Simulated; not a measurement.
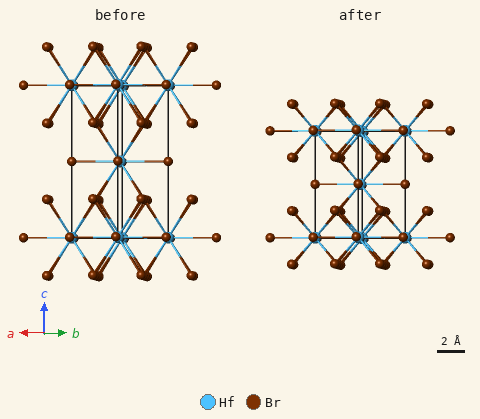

The structure of a crystal of HfBr3 (built on the TiAl3 (D0_22)_139 type) (coarse preliminary run) before (left) and after (right) a relaxation, at one scale.

Style: ball-and-stick. Shown: the conventional cell (2 times the calculation's cell), from a free direction. Lengths and directions refer to the drawn axes.

Case: TiAl3 (D0_22) type (I4/mmm, No. 139).

Method: DFT PBE, scalar-relativistic, plane waves, PAW.

Input
```yaml
crystal:
  lattice:
    - [-2.5421241167, 2.5421241167, 5.6785110139]
    - [2.5421241167, -2.5421241167, 5.6785110139]
    - [2.5421241167, 2.5421241167, -5.6785110139]
  atoms:
    - { symbol: Hf, position: [0.0, 0.0, 0.0] }
    - { symbol: Br, position: [0.5, 0.5, 0.0] }
    - { symbol: Br, position: [0.25, 0.75, 0.5] }
    - { symbol: Br, position: [0.75, 0.25, 0.5] }
basis:
  ecutwfc: 420
kpoints:
  mp_grid: { grid: [6, 6, 6] }
hamiltonian:
  xc: pbe
scf:
  occupations: { method: gaussian, width: 0.1 }
  lower_state_search: "off"
output:
  forces: true
  stress: true
  eigenvalues: true
relax:
  adjacent_minimum: "off"
  f_tol: 0.04
  max_steps: 70
  cell: { stress_tol: 0.4 }
```

Launched with:
```bash
dft run input.yaml --threads 1 --pin off --max-ram 2560MiB --backend cpu --events-out ev --progress --plain --runs-dir out
```

> Describe what moved and what it gained.

The atoms keep their places relative to the cell (all moves are under 0.005 Å). The volume changes by −39.0 %, with a = b 5.084 → 4.745 Å (−6.7 %), c 11.357 → 7.960 Å (−29.9 %). Near-neighbour distances that change, for instance: Hf1–Br3 3.811 → 3.096 Å, Br2–Br3 3.811 → 3.096 Å, Hf1–Br2 3.595 → 3.355 Å. The space group stays I4/mmm (No. 139). After 7 accepted moves (9 points after the start) the energy has fallen by 733 meV per atom. All forces vanish by symmetry, so only the cell relaxes. The pressure goes from −8.90 to 0.14 GPa. At 2 points the geometry stayed and the basis and grid were re-selected for the new cell (energy shift of 0.7 meV per atom at most each time). The run took 2 min on 1 thread of Arm Neoverse N1, on a shared host, peak memory 0.46 GiB.

Limits of the set-up: an odd number of electrons was run without spin polarisation, which fails if the electron would localise.
